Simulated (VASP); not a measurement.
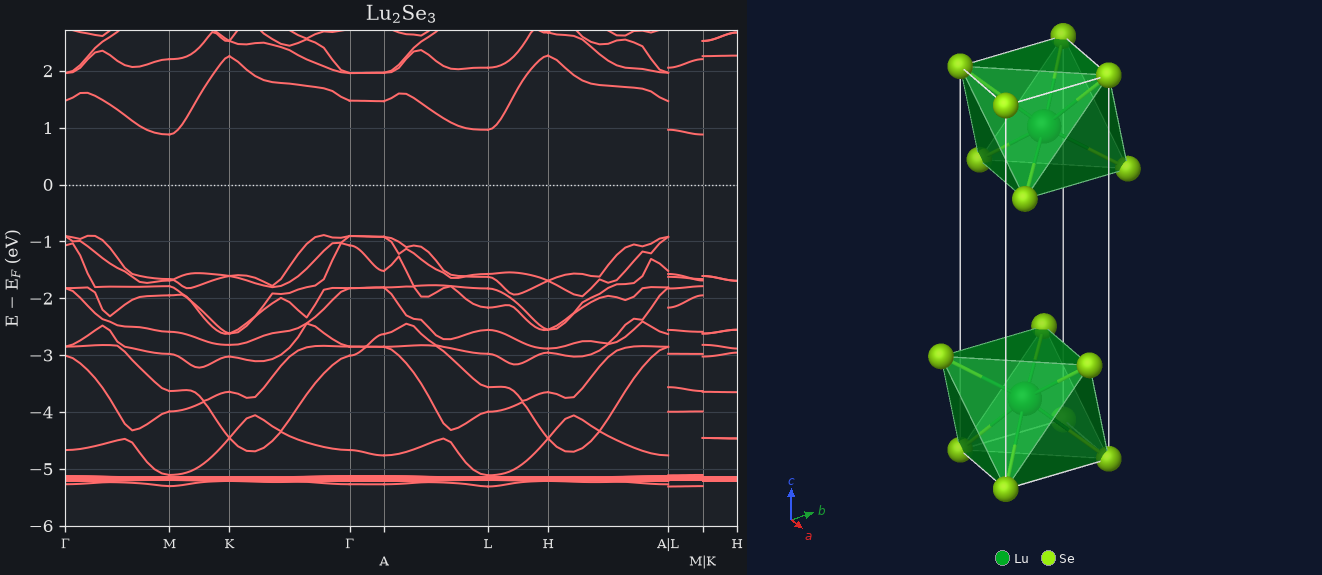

Band structure, beside the structure. Energies are counted from the Fermi level.

System: Lu2Se3, space group P-3m1 (No. 164), 5 atoms in the cell.

Space group P-3m1 (No. 164). a = 4.051 Å, b = 4.051 Å, c = 10.605 Å, α = 90.00°, β = 90.00°, γ = 120.00°
```json
{"atom": "Lu", "site": "2d", "symmetry": "3m.", "x": "0.6667", "y": "0.3333", "z": "0.1752"}
{"atom": "Se", "site": "2d", "symmetry": "3m.", "x": "0.6667", "y": "0.3333", "z": "0.6960"}
{"atom": "Se", "site": "1a", "symmetry": "-3m.", "x": "0.0000", "y": "0.0000", "z": "0.0000"}
```

Computed with VASP 6.6.1: LDA, VASP PAW PBE potentials, release 64 (Lu, Se), no spin polarisation, no spin-orbit coupling, 6×6×3 k mesh, 520 eV cutoff.

Metal, semiconductor or insulator, and what is the gap?

The material is gapped. The gap along this path is 1.77 eV and indirect, from the valence-band top between K and Γ to the conduction-band bottom at M; the smallest direct gap is 2.38 eV, at Γ. At L the lowest conduction band lies only 0.08 eV higher. At Γ the top valence band lies only 0.02 eV lower.

How much do the top valence band and the lowest conduction band disperse along the path?

The top valence band spans 0.9 eV and the lowest conduction band 1.4 eV.

The PAW data sets were made with another functional. Spin-orbit coupling is left out, which matters for Lu and Se. LDA, GGA and most meta-GGA functionals understate gaps. Semilocal functionals put the filled 4f levels of Lu too high. The cell is at −4 GPa in this functional. The cell was built by a generator and needn't be a form met in nature.

The LDA band structure behind this (5 atoms in its input) took 9.4 min (wall time) on one MPI rank of Intel Xeon Platinum 8488C (Sapphire Rapids). Command: `mpirun -np 1 vasp_std > vasp.out`. The host was shared with other jobs.
